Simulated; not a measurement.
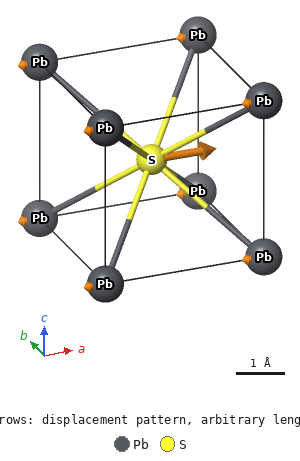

One vibrational mode of solid PbS (a generated structure) at a fixed volume at the zone centre. Displacements are drawn as orange arrows; their common scale and sign are arbitrary. Style: ball-and-stick. Shown: the cell of the calculation, from a free direction.

The calculation used DFT r2SCAN, scalar-relativistic, plane waves, PAW. Set-up: plane-wave cutoff 500 eV; k-point mesh 12 × 12 × 12; occupations fermi dirac; smearing width 0.15 eV; no spin polarisation.

The frequencies depend somewhat on the k-mesh and the smearing.

Give the symmetry, activity and frequency of this mode.

Answer. This is the T₁u mode (triply degenerate; one member of the set is drawn) at 117i cm⁻¹, the only optical level, infrared-active by symmetry. The S sublattice moves against the Pb sublattice, along a; the kinetic energy is shared as S 87 %, Pb 13 %. In this calculation the crystal has no gap, so free carriers would screen its infrared response. The frequency is imaginary, so the structure is unstable against this distortion. Freezing in the drawn pattern lowers the space group from Pm-3m to P4mm (No. 99).

Timing: the r2SCAN phonon run behind this needed 79 s of wall time on one thread of Intel Xeon 6975P-C (Granite Rapids), with a peak memory of 1.2 GiB. Launch command: `dft run input.yaml --threads 1 --pin off --max-ram 2560MiB --backend cpu --events-out ev --progress --plain --runs-dir out`. The host was shared, and the program was a development build.
